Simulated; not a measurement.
A series of calculations on Mg$_{48}$O$_{47}$

## 1. Relaxation

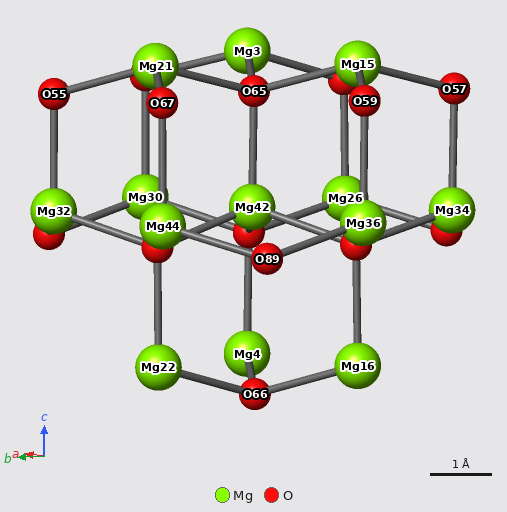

Starting structure of a defect cell of composition Mg48O47. A ball-and-stick model of the atoms within 4.2 Å of the atom that moves most (axes of the cell of the calculation), seen from a free direction.

Level of theory: DFT, PBEsol, PAW, plane waves.

Settings: plane-wave cutoff 420 eV; k-point mesh 1 × 1 × 1; mesh shifted by (0.25, 0.25, 0.25); no spin polarisation; atoms relaxed in a fixed cell; force threshold 0.03 eV/Å; at most 80 steps.

```
Mg O
1.0
     9.90582    0.00000    0.00000
     0.00000   11.43825    0.00000
     0.00000    0.00000   10.04965
Mg O
48 47
Direct
  0.16742 0.08426 0.24389
  0.16681 0.08138 0.74578
  0.00047 0.33422 0.24412
  0.00280 0.33334 0.74342
  0.49744 0.08223 0.24316
  0.50133 0.08510 0.74488
  0.33598 0.33395 0.24477
  0.33214 0.33376 0.74547
  0.16857 0.58143 0.24381
  0.16613 0.58342 0.74696
  0.99636 0.83546 0.24635
  0.99738 0.83291 0.74484
  0.83115 0.08213 0.24588
  0.83231 0.08248 0.74315
  0.66385 0.33377 0.24466
  0.66706 0.33176 0.74517
  0.50001 0.58222 0.24337
  0.49832 0.58165 0.74434
  0.33239 0.83270 0.24363
  0.33730 0.83344 0.74596
  0.83330 0.58761 0.24239
  0.83199 0.58319 0.74411
  0.66801 0.83560 0.24620
  0.66583 0.83414 0.74588
  0.99939 0.16764 0.49228
  0.99776 0.16630 0.99200
  0.33539 0.16416 0.49172
  0.33301 0.16710 0.99178
  0.16621 0.41805 0.49515
  0.16950 0.41490 0.99524
  0.99606 0.66846 0.49531
  0.00248 0.66802 0.99561
  0.66573 0.16530 0.49441
  0.66705 0.16869 0.99454
  0.49825 0.41679 0.49497
  0.49958 0.41721 0.99684
  0.33164 0.66964 0.49358
  0.33313 0.66470 0.99475
  0.16894 0.91808 0.49537
  0.16376 0.91856 0.99368
  0.83223 0.41876 0.49656
  0.83551 0.41927 0.00112
  0.66695 0.66438 0.49242
  0.66938 0.66795 0.99252
  0.49656 0.91542 0.50114
  0.50117 0.91734 0.99696
  0.83566 0.91877 0.49529
  0.83418 0.91440 0.99236
  0.99807 0.16854 0.18896
  0.00063 0.16375 0.69401
  0.33567 0.16847 0.19258
  0.33274 0.16900 0.69460
  0.16606 0.41653 0.19675
  0.16488 0.41631 0.69168
  0.99877 0.66967 0.18947
  0.00112 0.66614 0.68962
  0.66780 0.16442 0.19521
  0.66774 0.16535 0.69150
  0.49926 0.41474 0.19830
  0.50010 0.41683 0.69433
  0.33362 0.66634 0.19149
  0.33248 0.66552 0.69095
  0.16887 0.91623 0.19343
  0.16672 0.91656 0.69486
  0.83232 0.41787 0.19278
  0.83293 0.41594 0.69165
  0.67120 0.66773 0.19604
  0.66507 0.66788 0.69232
  0.50075 0.91712 0.19541
  0.50169 0.91585 0.69611
  0.83322 0.91746 0.19376
  0.82988 0.91647 0.69731
  0.16526 0.08223 0.44129
  0.16792 0.08177 0.94265
  0.00167 0.33498 0.44454
  0.99668 0.33375 0.94414
  0.49901 0.08418 0.44328
  0.50160 0.08342 0.94325
  0.33469 0.33449 0.44044
  0.33106 0.33277 0.94662
  0.16611 0.58363 0.44187
  0.16321 0.58527 0.94306
  0.99661 0.83325 0.44168
  0.00166 0.83349 0.94439
  0.83303 0.08459 0.44377
  0.83220 0.08473 0.94604
  0.66712 0.33514 0.44422
  0.66816 0.33401 0.94543
  0.50145 0.58222 0.94532
  0.33547 0.83454 0.44226
  0.33014 0.83022 0.94551
  0.83407 0.58123 0.44294
  0.83261 0.58465 0.94252
  0.66555 0.83152 0.44149
  0.66668 0.83547 0.94192
```

**Where does the relaxation end?**

Over 3 geometry steps the energy falls by 0.617 eV per cell of the calculation. Largest force component: 0.81 eV/Å at the start, 0.014 eV/Å at the end. The largest move is that of Mg42, 0.071 Å along [−1 −1 −3]. By element the largest moves are Mg 0.071 Å, O 0.063 Å. The cell stays as it was. Some distances before and after: Mg21–O67 1.907 → 1.977 Å, Mg42–O65 1.926 → 1.994 Å, Mg44–O67 2.045 → 1.996 Å, Mg32–O55 1.949 → 1.993 Å. Bond angles that change, for instance: Mg4–O76–Mg42 108.5° → 105.3°, O76–Mg42–O88 110.5° → 113.2°, O65–Mg42–O76 107.6° → 105.3°. The run took 5.5 s on 1 × NVIDIA GB300 Max-Q with 8 threads of Arm Neoverse-V2, peak memory 2.1 GiB.

Step by step:

```csv
step,"E − E(0), meV/atom","largest force component, eV/Å"
0,0.00,0.8074
1,-4.10,0.5336
2,-6.50,0.0139
3,-6.50,0.0139
```

The end point in the same view:

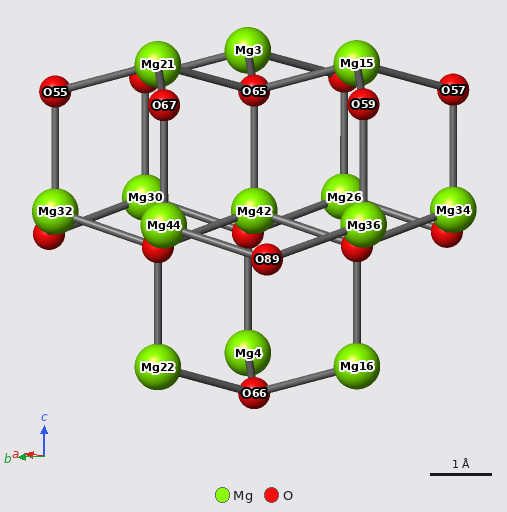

## 2. Relaxation

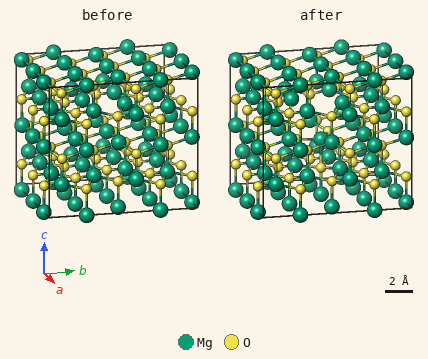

The structure of a defect cell of composition Mg$_{48}$O$_{47}$ (cell charge +2) before (left) and after (right) a relaxation, at one scale.

The picture is a ball-and-stick view of the cell of the calculation (origin shifted), seen slightly off an axis.

Computed with DFT, PBEsol, PAW, plane waves. Settings: plane-wave cutoff 420 eV; k-point mesh 1 × 1 × 1; mesh shifted by (0.25, 0.25, 0.25); no spin polarisation; atoms relaxed in a fixed cell; force threshold 0.03 eV/Å; at most 80 steps.

### What changed between the two?

The atom that moves furthest is a Mg atom (0.61 Å along −c). By element the largest moves are Mg 0.61 Å, O 0.19 Å. The cell stays as it was. Among the contacts that change: Mg–O 2.995 → 2.203 Å, Mg–Mg 3.183 → 2.762 Å, Mg–Mg 3.141 → 2.762 Å, Mg–Mg 3.115 → 2.763 Å. New near contacts form, among them: Mg–O (3.00 → 2.20 Å). Bond angles that change, for instance: Mg–O–Mg 104.9° → 121.3°, Mg–O–Mg 105.1° → 88.8°, Mg–O–Mg 105.1° → 120.2°. The energy falls by 2.915 eV per cell of the calculation in 5 geometry steps. Largest force component: 2.4 eV/Å at the start, 0.0067 eV/Å at the end.

Limits of the set-up: the cell is charged, on a uniform background, and energies carry no finite-size correction.

## 3. Defect

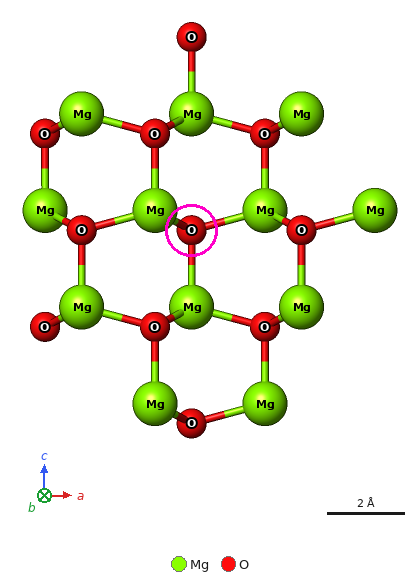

Perfect MgO. A ball-and-stick model of the atoms within 5.4 Å of one point, in a slice 5.0 Å thick across the line of sight, seen along the b axis.

These are results of an electronic-structure code, DFT, PBEsol, PAW, plane waves, not measurements. Settings: plane-wave cutoff 420 eV; k-point mesh 1 × 1 × 1; mesh shifted by (0.25, 0.25, 0.25); no spin polarisation. Fermi-Dirac smearing of 0.01 eV. The axes drawn are those of the host's conventional cell.

An oxygen atom is taken out (a vacancy) at the ringed place, in charge state 0. The supercell has 96 sites, and the atoms are relaxed at the host's cell.

**How do the neighbours respond?**

Around the empty O site the host had 4 Mg at 1.97 to 2.00 Å; after relaxation the nearest atoms are 4 Mg at 1.97 to 2.04 Å. Of the host's atoms, a magnesium atom moves furthest from its site, by 0.04 Å.

The relaxed defect, seen from the same direction:

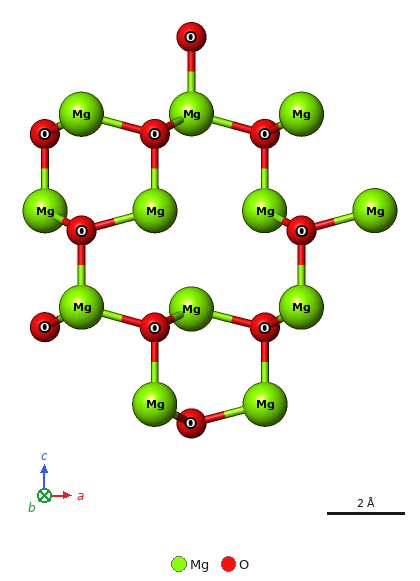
